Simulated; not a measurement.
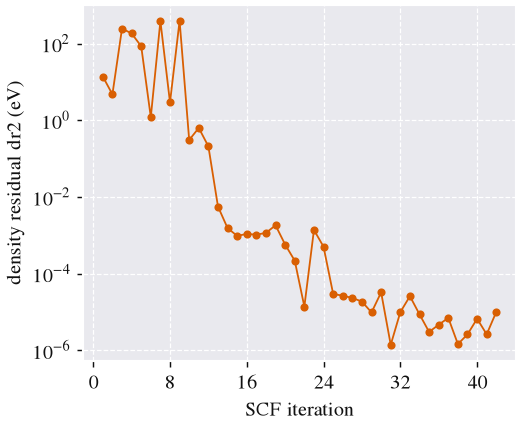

Plot: SCF iterations of a calculation: density residual dr2. The run: KCeS$_{2}$ (R-3m, 4 atoms in the cell), by DFT PBE+U, spin-orbit coupling, plane waves, PAW; cutoff 420 eV, 4×4×4 k-mesh, Gaussian smearing of 0.05 eV, U = 5 eV on Ce f.

It was still iterating, at step 42, when the time limit ended it. The residual wanders between about 1.4 × 10⁻⁶ and 3 × 10⁻⁵ over the last 15 steps, with no lasting fall. The program keeps the magnetisation out of the quasi-Newton mixer until iteration 11 and then restarts the mixer with it. The residual starts near 10 and ends near 10⁻⁵ eV.

Time and hardware: the PBE+U single point with spin-orbit coupling behind this was stopped at its time limit after 3.3 min of wall time on 2 threads of Arm Neoverse V2. Shared host; development build.
